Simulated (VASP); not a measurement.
```
Bi Ni
1.0
     4.56873    0.00000    0.00000
    -2.28437    3.95664    0.00000
     0.00000    0.00000    5.71350
Bi Ni
2 2
Direct
  0.33330 0.66670 0.25000
  0.66660 0.33330 0.75000
  0.00000 0.00000 0.00000
  0.00000 0.00000 0.50000
```

Space group P6₃/mmc; a generated structure, not necessarily the stable one; computed pressure about −13 GPa in this cell.

Computed with Kohn-Sham DFT of a periodic cell, PBE, VASP PAW PBE potentials, recommended (VASP 6.6.1).

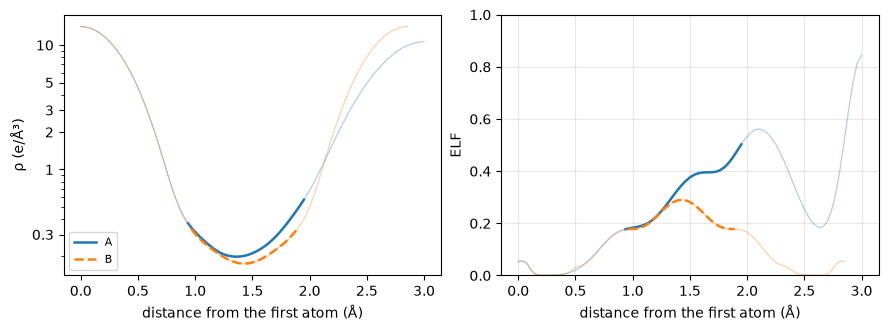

NiBi. Valence electron density and electron localisation function along straight lines between neighbouring atoms. Thin, pale parts lie inside the atomic spheres.

In a PAW calculation such maps are meaningful between the atoms, not at the nuclei.

Q: Which curve belongs to which contact (Ni–Bi and Ni–Ni)? The first atom named is at distance zero.

A: Curve A: Ni–Bi (3.00 Å): ρ is about 0.21 e/Å³ halfway; the ELF is about 0.40 at the midpoint. Curve B: Ni–Ni (2.86 Å): ρ at the midpoint is about 0.17 e/Å³; the ELF is about 0.30 at the midpoint: no shared electron pair shows on this line.

Run time: the PBE single point behind this (4 atoms in its input) took 63 s on one MPI rank of Intel Xeon Platinum 8488C (Sapphire Rapids). Command: `mpirun -np 1 vasp_std > vasp.out`. The host was shared with other jobs, which can slow a run.
